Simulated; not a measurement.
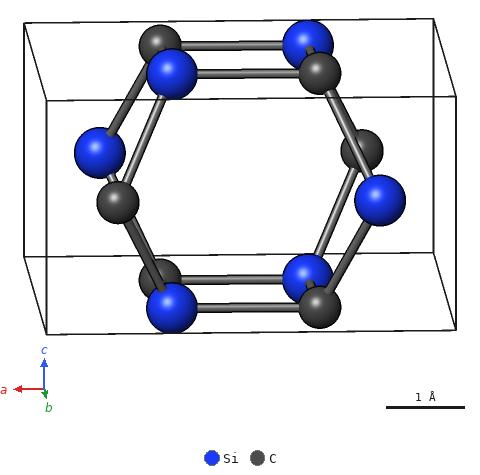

Lattice vibrations of solid SiC (a generated structure), space group P4₂/mnm (No. 136), at the zone centre. Style: ball-and-stick. Shown: the cell of the calculation, from a free direction.

All numbers below come from DFT PBE, scalar-relativistic, plane waves, PAW. Set-up: plane-wave cutoff 420 eV; k-point mesh 6 × 6 × 10; occupations fixed; no spin polarisation.

Frequencies are those without the non-analytic (LO–TO) term.

Q: Which optical modes does it have, at what frequencies, and is it stable there?

A: The calculation's cell holds 8 atoms, so there are 21 optical modes, in 16 levels. The optical modes span 2B₁g + 2E_g + 2B₁u + 2A₁g + 2A₂g + 3E_u + 2B₂g + A₂u. No level is unstable.

```csv
level,symmetry,frequency (cm⁻¹),activity
1,B₁g,148,Raman-active
2,E_g,235,Raman-active
3,B₁u,360,silent
4,A₁g,418,Raman-active
5,A₂g,431,silent
6,E_u,526,infrared-active
7,B₁g,556,Raman-active
8,B₂g,591,Raman-active
9,E_u,665,infrared-active
10,A₂g,718,silent
11,E_g,786,Raman-active
12,B₁u,792,silent
13,E_u,799,infrared-active
14,A₂u,838,infrared-active
15,A₁g,860,Raman-active
16,B₂g,892,Raman-active
```

The modes drawn as arrows (one member of each degenerate set), 6 of the levels:

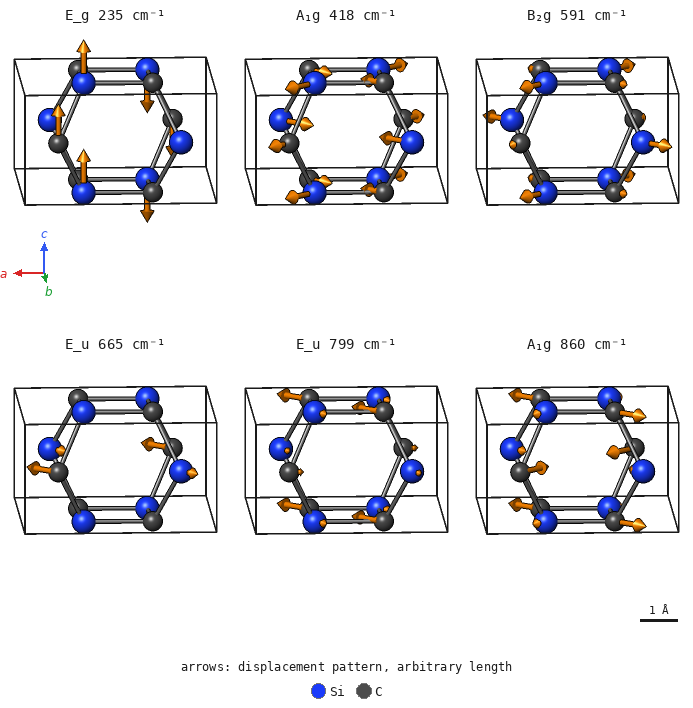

Time and hardware: the PBE phonon run behind this took 6.1 min (wall time) on one thread of Arm Neoverse V2, with a peak memory of 1.7 GiB. Launch command: `dft run input.yaml --threads 1 --pin off --max-ram 2560MiB --backend cpu --events-out ev --progress --plain --runs-dir out`. The host was shared, and the program was a development build.
